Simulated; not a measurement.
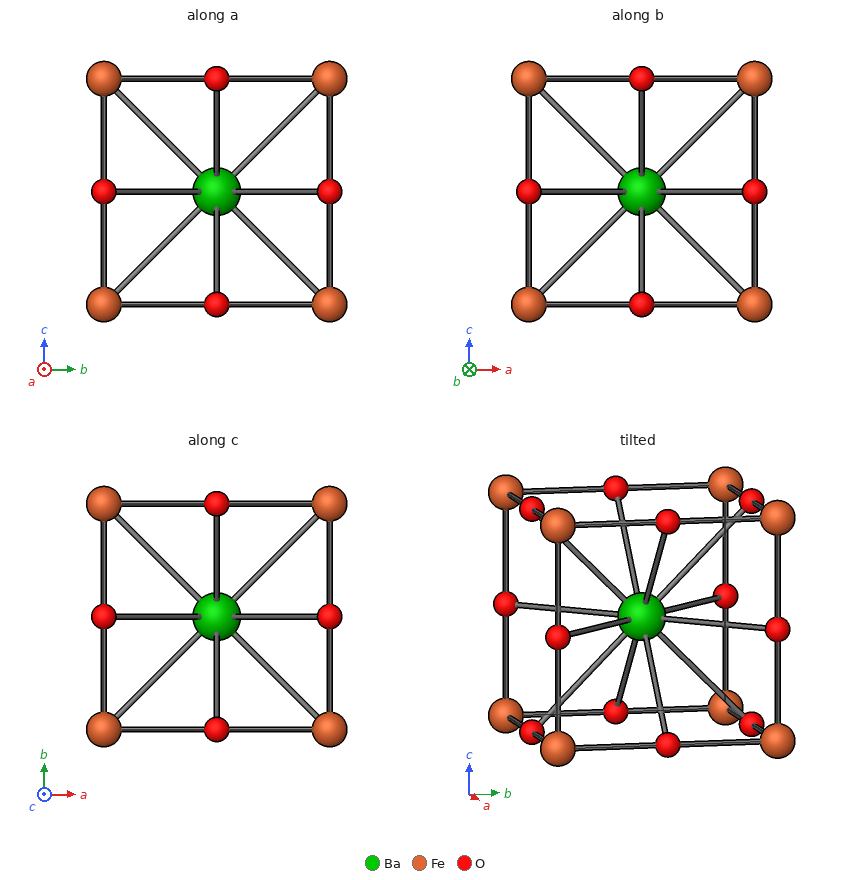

This ball-and-stick model is shown along the a axis, along the b axis, along the c axis and slightly off an axis. The conventional unit cell is outlined; an atom on or near a face, edge or corner is repeated at each equivalent position.

Lattice parameters: a = 3.9468 Å, b = 3.9468 Å, c = 3.9468 Å, α = 90.000°, β = 90.000°, γ = 90.000°.

**Express the structure as a CIF with its space group and independent sites.**

```cif
data_structure
_symmetry_space_group_name_H-M 'P m -3 m'
_symmetry_Int_Tables_number 221
_cell_length_a 3.9468
_cell_length_b 3.9468
_cell_length_c 3.9468
_cell_angle_alpha 90.000
_cell_angle_beta 90.000
_cell_angle_gamma 90.000
_cell_volume 61.48
loop_
_atom_site_label
_atom_site_type_symbol
_atom_site_symmetry_multiplicity
_atom_site_Wyckoff_symbol
_atom_site_fract_x
_atom_site_fract_y
_atom_site_fract_z
_atom_site_occupancy
Ba1 Ba 1 b 0.5000 0.5000 0.5000 1
Fe1 Fe 1 a 0.0000 0.0000 0.0000 1
O1 O 3 d 0.0000 0.0000 0.5000 1
```

The model was built from a structure type filled with these elements by a generator (whether the compound takes this form wasn't checked). A relaxation with DFT PBE, scalar-relativistic, plane waves, PAW gave the geometry drawn.

Run time: the PBE cell relaxation behind this (5 atoms in its input) took 3.3 min of wall time on one thread of Intel Xeon 6975P-C (Granite Rapids), with a peak memory of 0.78 GiB. Command: `dft run input.yaml --threads 1 --pin off --max-ram 2560MiB --backend cpu --events-out ev --progress --plain --runs-dir out`. The host was shared, so the time is rough. The program was a development build.
